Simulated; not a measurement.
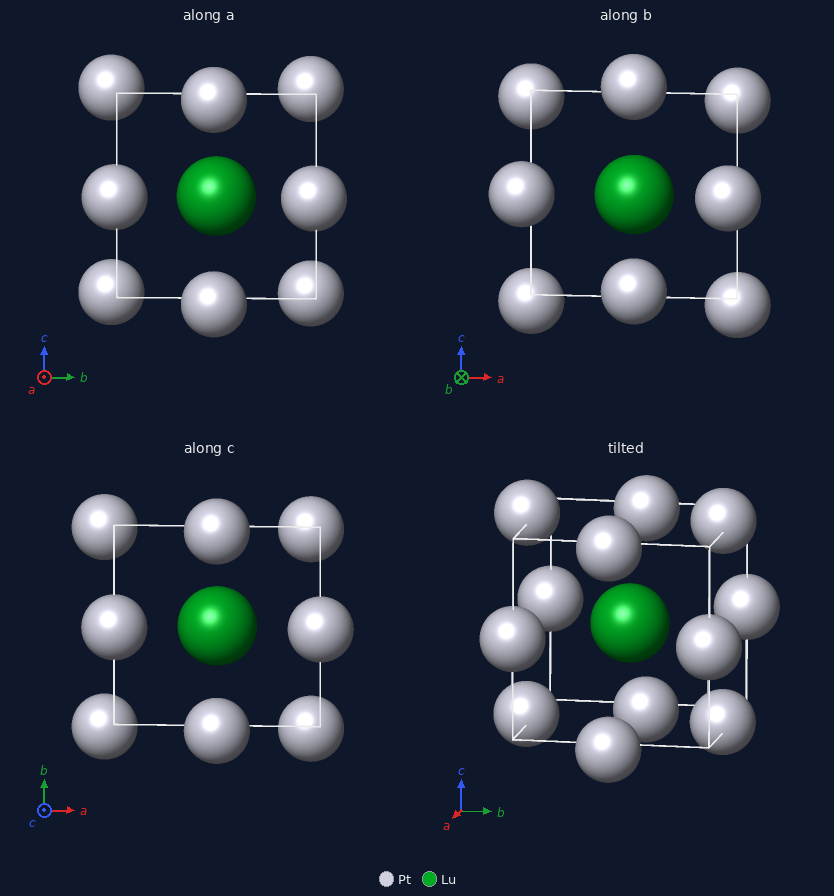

Spheres-only representation of a periodic structure, projected along the a axis, along the b axis, along the c axis and slightly off an axis. The unit cell is drawn as a box.

Lattice parameters: a = 4.020 Å, b = 3.883 Å, c = 3.982 Å, α = 90.38°, β = 91.16°, γ = 90.59°. Put a along x and b in the xy plane.

### Record the structure as a POSCAR file, with free fractional coordinates to two decimals.

```
Pt Lu
1.0
     4.020    0.000    0.000
    -0.040    3.883    0.000
    -0.081   -0.027    3.981
Pt Lu
3 1
Direct
  0.00 0.49 0.97
  0.50 0.97 0.03
  0.95 0.99 0.49
  0.50 0.50 0.50
```

What is drawn is a known structure type with the cell strained and the atoms shaken on purpose; it hasn't been relaxed. An electronic-structure calculation with the program was run on it.

At this level of theory the cell isn't at rest (compressed, at 26 GPa and force components up to 2.8 eV/Å), so its distances can differ from those at equilibrium, the more so the softer the solid.

Timing: the run behind this (4 atoms in its input) took 66 s of wall time on 2 threads (processor not recorded). The program was a development build.
